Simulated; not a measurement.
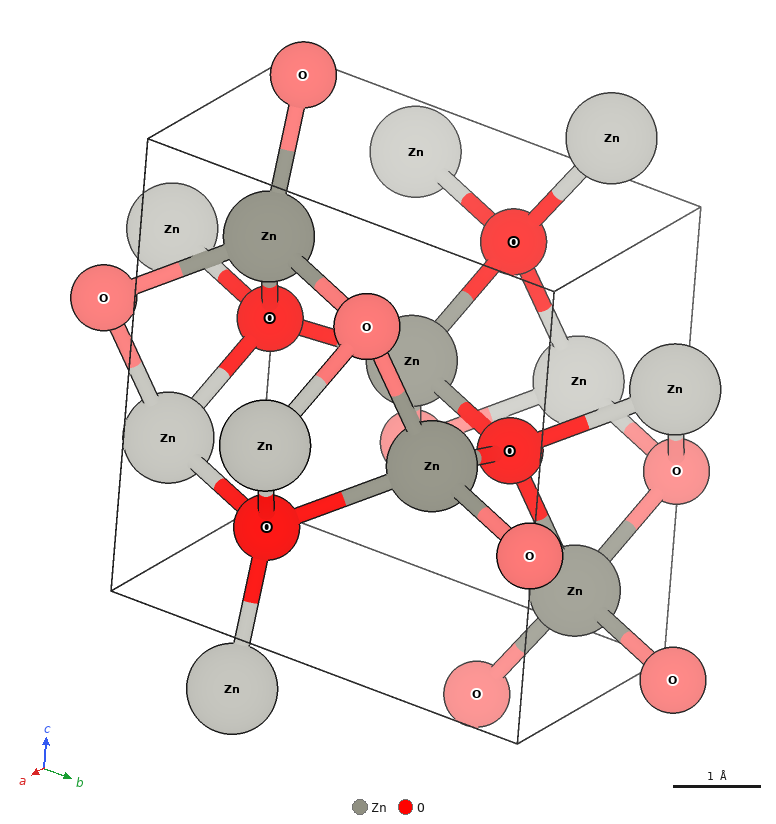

This ball-and-stick model is shown slightly off an axis. The simulation cell is outlined; an atom on or near a face, edge or corner is repeated at each equivalent position. Outside the box, the atoms bonded to those within are drawn, in fainter colours.

Input for the calculation:
```yaml
crystal:
  lattice:
    - [-3.2312779625, 3.2312779625, 2.6430734491]
    - [3.2312779625, -3.2312779625, 2.6430734491]
    - [3.2312779625, 3.2312779625, -2.6430734491]
  atoms:
    - { symbol: Zn, position: [0.4104443209, 0.9104443209, 0.198398611] }
    - { symbol: Zn, position: [0.7120457099, 0.2120457099, 0.801601389] }
    - { symbol: Zn, position: [0.9104443209, 0.7120457099, 0.5] }
    - { symbol: Zn, position: [0.2120457099, 0.4104443209, 0.5] }
    - { symbol: O, position: [0.2886884924, 0.0895826064, 0.5] }
    - { symbol: O, position: [0.5895826064, 0.7886884924, 0.5] }
    - { symbol: O, position: [0.7886884924, 0.2886884924, 0.199105886] }
    - { symbol: O, position: [0.0895826064, 0.5895826064, 0.800894114] }
basis:
  ecutwfc: 420
kpoints:
  mp_grid: { grid: [8, 8, 8] }
  band_path:
    path:
      - [[0.0, 0.0, 0.0], [0.0, 0.0, 0.5], [-0.5, 0.5, 0.5], [0.0, 0.0, 0.0], [0.41726683, 0.41726683, -0.41726683]]
      - [[-0.41726683, 0.58273317, 0.41726683], [-0.5, 0.5, 0.5]]
      - [[0.0, 0.0, 0.5], [0.25, 0.25, 0.25], [0.0, 0.5, 0.0], [0.0, 0.0, 0.0]]
    npoints: 14
hamiltonian:
  xc: pbe
scf:
  occupations: { method: gaussian, width: 0.02 }
  n_extra_bands: 20
output:
  forces: true
  stress: true
  eigenvalues: true
  populations: true
  dos: { projected: true, de: 0.02, nscf_kmesh: { grid: [12, 12, 12] } }
  bader: true
  write_density: true
  write_potential: true
  elf: true
  volumetric_format: npy
```
Run as:
```sh
dft run input.yaml --threads 1 --pin off --max-ram 2560MiB --backend cpu --events-out ev --progress --plain --runs-dir out
```

The calculation: unnamed code, DFT PBE, scalar-relativistic, plane waves, PAW, with a plane-wave cutoff of 420 eV, Brillouin-zone sampling on an 8×8×8 mesh, Gaussian smearing of 0.02 eV, no spin polarisation.

> List the Bader charges.

Zn +1.21 e; O -1.21 e.

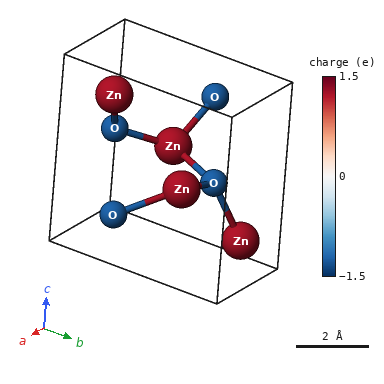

The atoms coloured by those charges.

Origin of the cell: a structure type filled with these elements by a generator (whether the compound takes this form wasn't checked). Earlier steps of the study may have refined or changed the cell and positions. It went into a calculation with the program.

Run time: the PBE single point behind this (8 atoms in its input) took 4.3 min (wall time) on one thread of Arm Neoverse V2, with a peak memory of 0.77 GiB. The host was shared, and the program was a development build.
